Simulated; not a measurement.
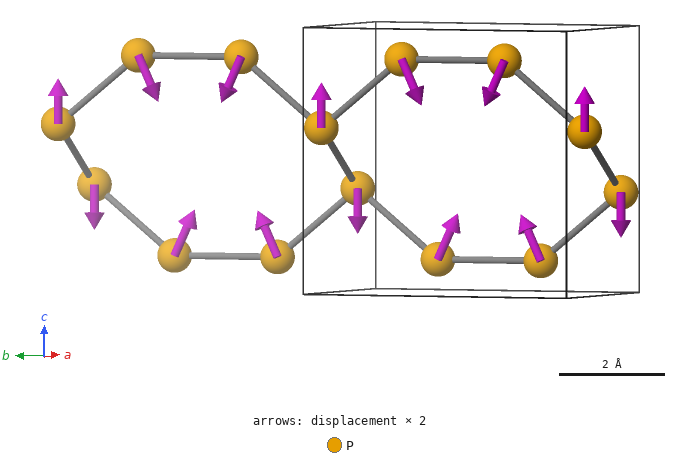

A relaxation of a crystal of P (a generated structure, set up in Pmma) (coarse preliminary run). The starting structure is drawn; purple arrows show the displacements (the part carried along by the change of the cell is left out), magnified 2 times.

Style: ball-and-stick. Shown: the cell of the calculation, repeated 1 × 2 × 1 with one cell outlined, from a free direction.

Theory: DFT PBE, scalar-relativistic, plane waves, PAW.

Input file:
```yaml
crystal:
  lattice:
    - [3.51746567, 0.0, 0.0]
    - [0.0, 5.48318589, 0.0]
    - [0.0, 0.0, 5.10738085]
  atoms:
    - { symbol: P, position: [0.75, 0.30461984, 0.11960499] }
    - { symbol: P, position: [0.25, 0.69538016, 0.88039501] }
    - { symbol: P, position: [0.25, 0.30461984, 0.88039501] }
    - { symbol: P, position: [0.75, 0.69538016, 0.11960499] }
    - { symbol: P, position: [0.25, 0.0, 0.61893749] }
    - { symbol: P, position: [0.75, 0.0, 0.38106251] }
basis:
  ecutwfc: 420
kpoints:
  mp_grid: { grid: [6, 4, 4] }
hamiltonian:
  xc: pbe
scf:
  occupations: { method: gaussian, width: 0.1 }
  lower_state_search: "off"
output:
  forces: true
  stress: true
  eigenvalues: true
relax:
  adjacent_minimum: "off"
  f_tol: 0.04
  max_steps: 70
  cell: { stress_tol: 0.4 }
```

Command:
```bash
dft run input.yaml --threads 1 --pin off --max-ram 2560MiB --backend cpu --events-out ev --progress --plain --runs-dir out
```

Q: What happened in the run?

A: The largest moves relative to the cell, 0.49 Å, are those of P1, P2, P3 and P4. P3 goes roughly along [0 1 −3]. Cell: a 3.517 → 3.488 Å (−0.8 %), b 5.483 → 7.256 Å (+32.3 %), c 5.107 → 3.467 Å (−32.1 %). Volume −10.9 %. Near-neighbour distances that change, for instance: P1–P3 4.265 → 2.471 Å, P5–P6 4.271 → 2.484 Å, P1–P3 (another image) 2.141 → 2.446 Å, P5–P6 (another image) 2.138 → 2.434 Å. New near contacts form: P1–P3 (4.27 → 2.47 Å), P2–P4 (4.27 → 2.47 Å), P5–P6 (4.27 → 2.48 Å). Bond angles that change, for instance: P2–P5–P3 102.7° → 178.7°, P4–P1–P6 141.4° → 179.4°, P3–P1–P6 110.9° → 90.4°. The space group, which depends on the tolerance, stays Pmma (No. 51). After 19 accepted moves (24 points after the start) the energy has fallen by 803 meV per atom. Largest force component: 0.32 eV/Å at the start, 0.00046 eV/Å at the end. Pressure: 23.33 GPa at the start and 0.05 GPa at the end. The line search rejected the trial steps at points 11, 12, 16 of the run, counted from 0. The SCF was repeated twice at an unchanged geometry on a basis and grid sized afresh for the cell, which shifted the energy by 27.2 meV per atom at most.

Time and hardware: the PBE cell relaxation behind this (6 atoms in its input) took 1.8 min of wall time on one thread of Arm Neoverse V2, with a peak memory of 0.35 GiB. The host was shared, so the time is rough. The program was a development build.
